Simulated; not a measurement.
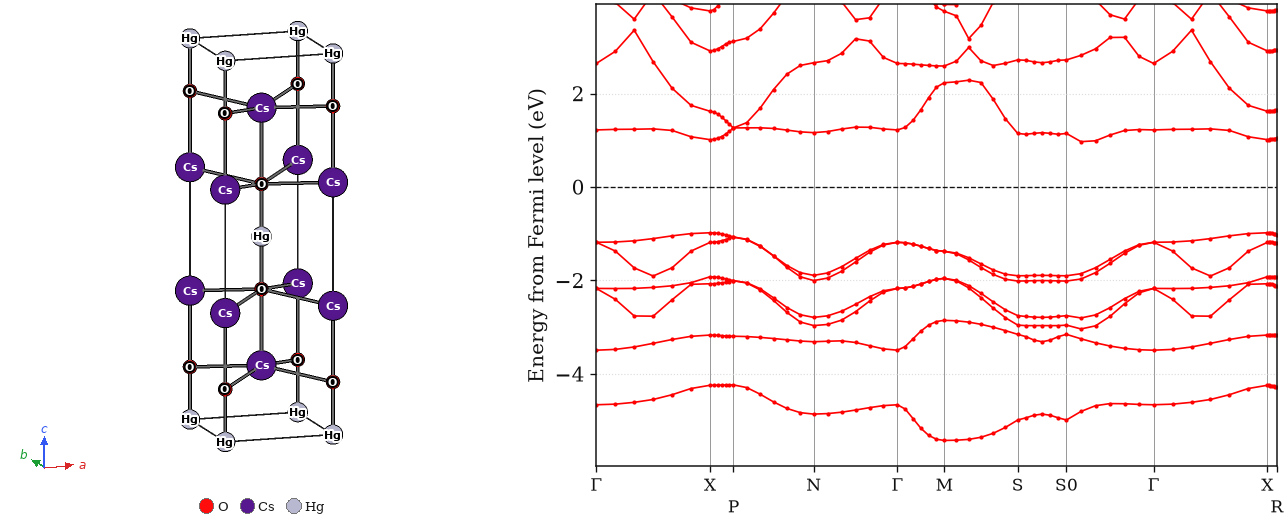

Simulated data, not a measurement (program: the program).

Band structure, beside the structure. Energies are counted from the Fermi level. The path runs straight from each named point to the next. The path has few k points, so lines between them are rough.

This input was run:

```
crystal:
  lattice:
    - [0.0, 4.141393, 0.0]
    - [4.141393, 0.0, 0.0]
    - [2.070696, 2.070696, -7.114572]
  atoms:
    - { symbol: O, position: [0.138, 0.138, 0.724] }
    - { symbol: O, position: [0.862, 0.862, 0.276] }
    - { symbol: Cs, position: [0.338, 0.338, 0.324] }
    - { symbol: Cs, position: [0.662, 0.662, 0.676] }
    - { symbol: Hg, position: [0.0, 0.0, 0.0] }
  symmetry: { tolerance: 0.0003 }
kpoints:
  mp_grid: { grid: [7, 7, 7], shift: [0, 0, 0] }
  band_path:
    path:
      - [0.0, 0.0, 0.0]
      - [0.5, 0.5, 0.5]
      - [0.5, 0.5, 0.25]
      - [0.0, 0.5, 0.0]
      - [0.0, 0.0, 0.0]
      - [0.0, 0.0, -0.5]
      - [0.0, 0.45764494, -0.27117753]
      - [0.0, 0.54235506, 0.27117753]
      - [0.0, 0.0, 0.0]
      - [0.5, 0.5, 0.5]
      - [0.45764494, 0.54235506, 0.5]
    npoints: 6
magnetization:
  spin_polarized: false
scf:
  occupations: { method: gaussian, width: 0.0447 }
  lower_state_search: "off"
  max_iter: 200
hamiltonian:
  pseudopotentials: { kind: paw }
  xc: pbe
basis:
  ecutwfc: 420
  fft_grid_basis: typed
output:
  forces: true
  stress: true
  eigenvalues: true
  bader: true
  populations: true
  elf: true
  write_potential: true
  volumetric_format: npy
  dos:
    e_range: [-12, 8]
    de: 0.05
    projected: { site_lists: { Cs: [Cs], Hg: [Hg], O: [O] } }
checkpoint:
  read: saved_state
```

**What does the band structure say about the gap?**

A semiconductor. The gap along this path is 1.95 eV, from the valence-band top at X to the conduction-band bottom between S0 and Γ; the smallest direct gap, at X, is only slightly larger at 1.99 eV.

**How much do the top valence band and the lowest conduction band disperse along the path?**

The top valence band spans 0.9 eV and the lowest conduction band 1.3 eV.

The structure was built from a prototype or by substitution, so it need not be a known phase. The cell is at 7 GPa in this functional. Spin-orbit coupling is left out, which matters for Hg.

Time and hardware: the run behind this (5 atoms in its input) took 46 s of wall time on one thread (processor not recorded). The program was a development build.
